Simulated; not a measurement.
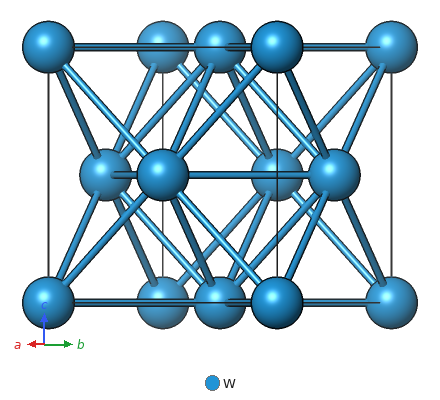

W (Fm-3m, No. 225): the end point of a relaxation with DFT, PBE, plane waves (420 eV) with PAW, scalar-relativistic; the starting structure was generated, so it need not be a known form of this composition.

```xyz
4
Lattice="4.0380 0.0000 0.0000 0.0000 4.0380 0.0000 0.0000 0.0000 4.0380" Properties=species:S:1:pos:R:3 pbc="T T T"
W     0.0000    0.0000    0.0000
W     0.0000    2.0190    2.0190
W     2.0190    0.0000    2.0190
W     2.0190    2.0190    0.0000
```

### What will a dark-field STEM-like image along [210] show? Simulation: incoherent imaging, intensity Z^1.7 per atom, probe width 0.50 Å, thin sample. The probe carries 25 % of its weight in a tail 2.5 times as wide. The display is stretched by a gamma of 0.65; percentages refer to the linear signal. Shot noise and a slight drift were added.

The columns repeat on a rectangular net of 0.90 × 2.02 Å (plane group p2mm). All columns are alike (W). The shortest distance between visible columns is 0.90 Å in projection. Along the beam the structure repeats every 9.03 Å (by the cell; the image doesn't show it).

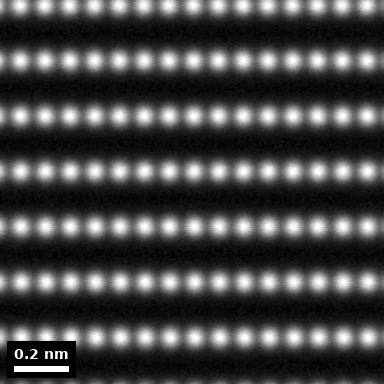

The simulated image.

The PBE relaxation behind this took 9.6 s of wall time on one thread (processor not recorded). The program was a development build.
